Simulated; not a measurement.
```cif
data_structure
_symmetry_space_group_name_H-M 'P 1'
_symmetry_Int_Tables_number 1
_cell_length_a 4.7953
_cell_length_b 4.7953
_cell_length_c 4.7953
_cell_angle_alpha 90.000
_cell_angle_beta 90.000
_cell_angle_gamma 90.000
_cell_volume 110.27
loop_
_atom_site_label
_atom_site_type_symbol
_atom_site_fract_x
_atom_site_fract_y
_atom_site_fract_z
_atom_site_occupancy
Ta1 Ta 0.50000 0.50000 0.00000 1
Ta2 Ta 0.00000 0.50000 0.50000 1
Ta3 Ta 0.00000 0.00000 0.00000 1
Ta4 Ta 0.50000 0.00000 0.50000 1
N1 N 0.25000 0.75000 0.25000 1
N2 N 0.75000 0.75000 0.75000 1
N3 N 0.75000 0.25000 0.25000 1
N4 N 0.25000 0.25000 0.75000 1
```

Space group F-43m; started from the zincblende prototype, which need not be the ambient phase; changed on purpose from its base cell (volume × 1.040); computed pressure about −9 GPa in this cell; the program warned that a starting moment wasn't kept; spin-polarised, but the moments vanished.

Level of theory: DFT r2SCAN, scalar-relativistic, plane waves, PAW.

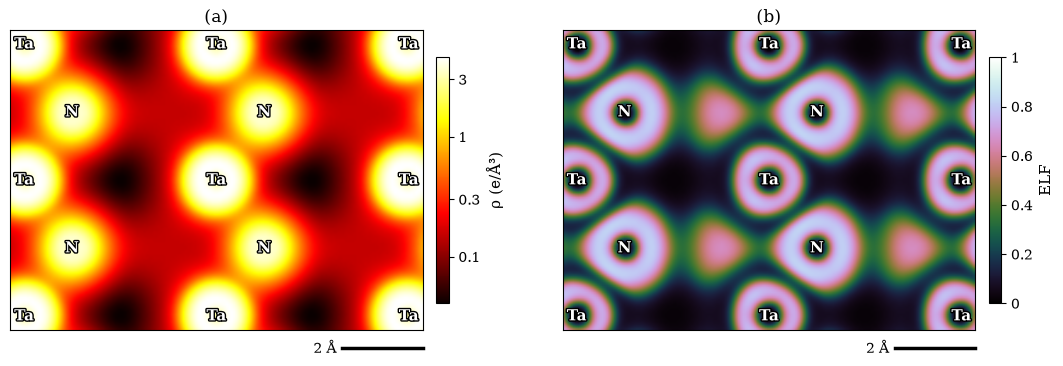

TaN. (a) valence pseudo-density; (b) ELF on the (101) plane of the conventional cell.

Core electrons are frozen (PAW), and the valence fields are smoothed inside the atomic spheres.

> What does the map show?

Atoms in the plane: Ta and N.
Ta–N (2.08 Å): ρ at the midpoint is about 0.77 e/Å³; the ELF peaks at about 0.80 in the valence shell of N, 0.6 Å from its nucleus, and drops to about 0.25 between the two atoms; no shared electron pair shows on this line.
Between the atoms the lowest density in this plane is 0.04 e/Å³.
The features right at Ta lie inside the PAW spheres, where the map follows smoothed inner orbitals and isn't to be read closely.

The r2SCAN single point behind this (2 atoms in its input) took 11 s of wall time on 2 threads of Arm Neoverse V2, with a peak memory of 0.43 GiB. Launch command: `dft run input.yaml --threads 2 --pin off --max-ram 2662MiB --backend cpu --events-out ev --progress --plain --runs-dir out`. The host was shared, and the program was a development build.
